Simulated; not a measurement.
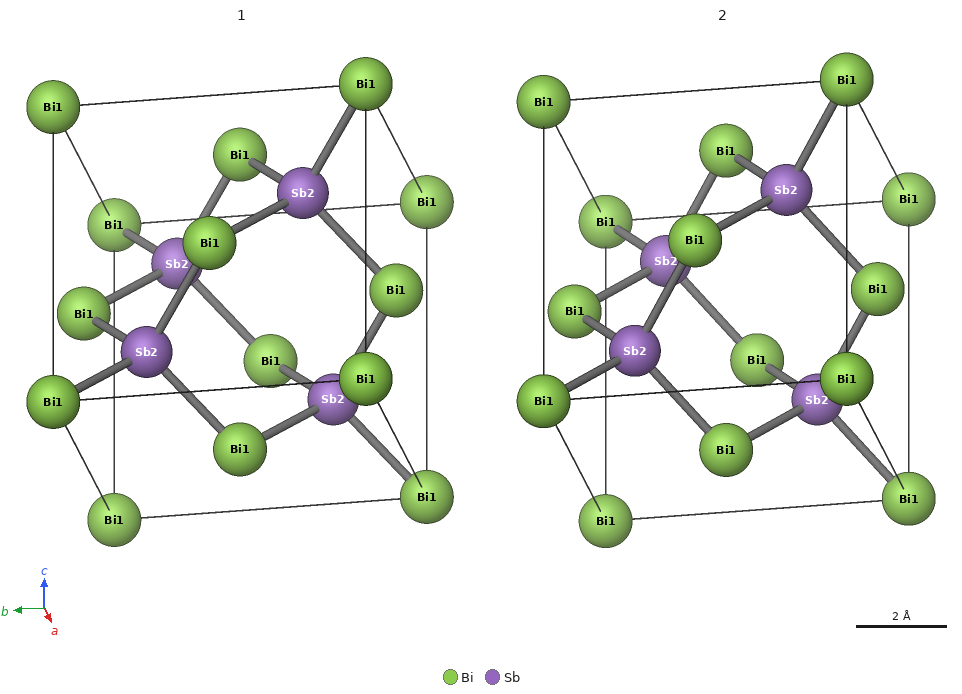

Two geometries of a crystal of BiSb (a generated structure, set up in F-43m): one is the relaxed structure, the other was perturbed away from it. The picture is a ball-and-stick view of the conventional cell (4 times the calculation's cell), seen from a free direction. Lengths and directions refer to the drawn axes.

All numbers below come from DFT, PBE, PAW with the program's default frozen-core files, scalar-relativistic. Set-up: plane-wave cutoff 420 eV; k-point mesh 10 × 10 × 10; occupations fermi dirac; smearing width 0.08 eV; no spin polarisation.

Which is the distorted one, and what does the distortion cost?

Answer. Structure 2 is the perturbed one. The cell is strained by −3.0 % along b and +1.5 % across it (volume 0.0 %), the atoms keeping their fractional coordinates. No relaxation follows. The energy changes by less than 1 meV per atom. Pressure: 0.0 GPa before, 0.0 GPa after. All forces vanish by symmetry. The space group (tolerance 0.01 Å) goes from F-43m (No. 216) to I-4m2 (No. 119).

Timing: of two timed runs behind this (inputs of 2 atoms), the shorter needed 20 s of wall time and the longer 50 s, on one thread (processor not recorded). The program was a development build.
